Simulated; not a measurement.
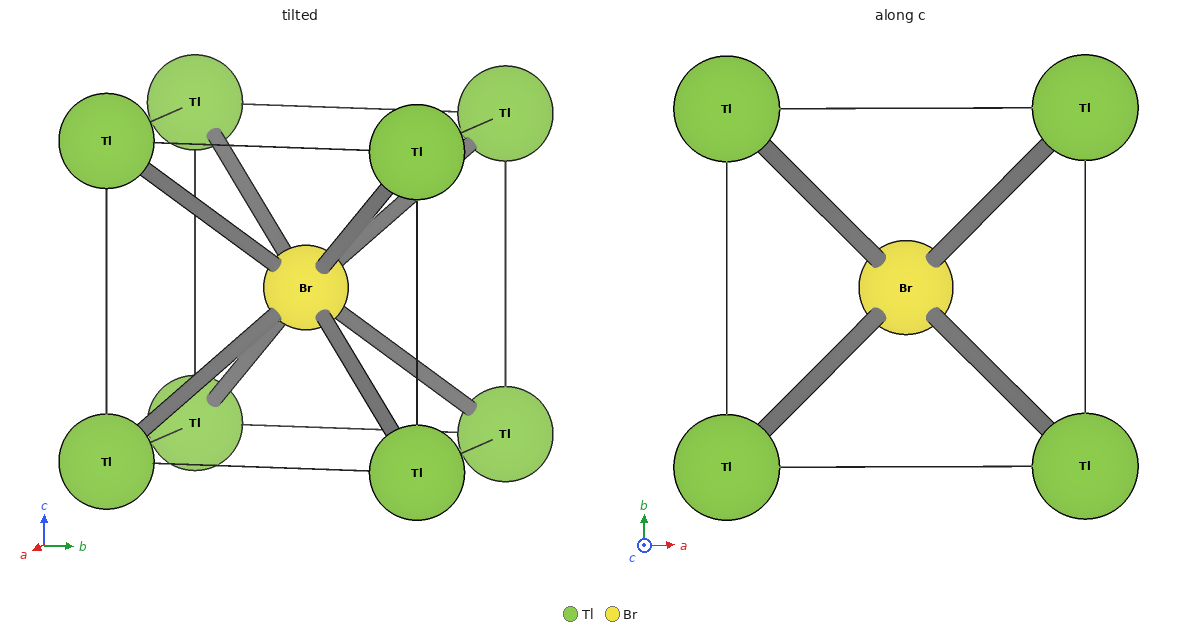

Ball-and-stick representation of a periodic structure, projected slightly off an axis and along the c axis. The edges of the unit cell are marked.

TlBr, a = 3.995 Å, b = 3.995 Å, c = 3.995 Å, α = 90.00°, β = 90.00°, γ = 89.81°. Strictly the space group is Cmmm (No. 65, within 0.01 Å). It is a distorted form of a primitive cubic structure, space group Pm-3m (No. 221) within 0.25 Å: caesium chloride (CsCl, B2) type. The structure was taken from a structure type filled with these elements by a generator (whether the compound takes this form wasn't checked). The cell was then strained or its atoms displaced on purpose. It went into a calculation with the program.

This one geometry was computed with an electronic-structure code (DFT, plane waves, PAW) at three levels of theory: HSE06, r2SCAN and PBE. It was relaxed with r2SCAN and then strained.

How does the band gap change with the level of theory?

Answer. PBE: a gap of 1.88 eV, direct; r2SCAN: a gap of 2.33 eV, direct; HSE06: a gap of 2.58 eV, direct.

Collect the results in a table.

Answer.
| level | cutoff (eV) | k-mesh of the run's cell | gap (eV) | pressure (GPa) |
| --- | --- | --- | --- | --- |
| HSE06 | 420 | 4×4×4 | 2.58 | 0.8 |
| r2SCAN | 500 | 6×6×6 | 2.33 | 0.0 |
| PBE | 420 | 6×6×6 | 1.88 | 1.0 |

Gaps are taken on the k-mesh or band path of each run.

Wall time of the runs with 2 atoms in the input: PBE single point, 1.2 s; r2SCAN single point, 2.4 s; HSE06 single point, 16 s. They ran on 4 threads (processor not recorded). This isn't a like-for-like benchmark. The program was a development build.
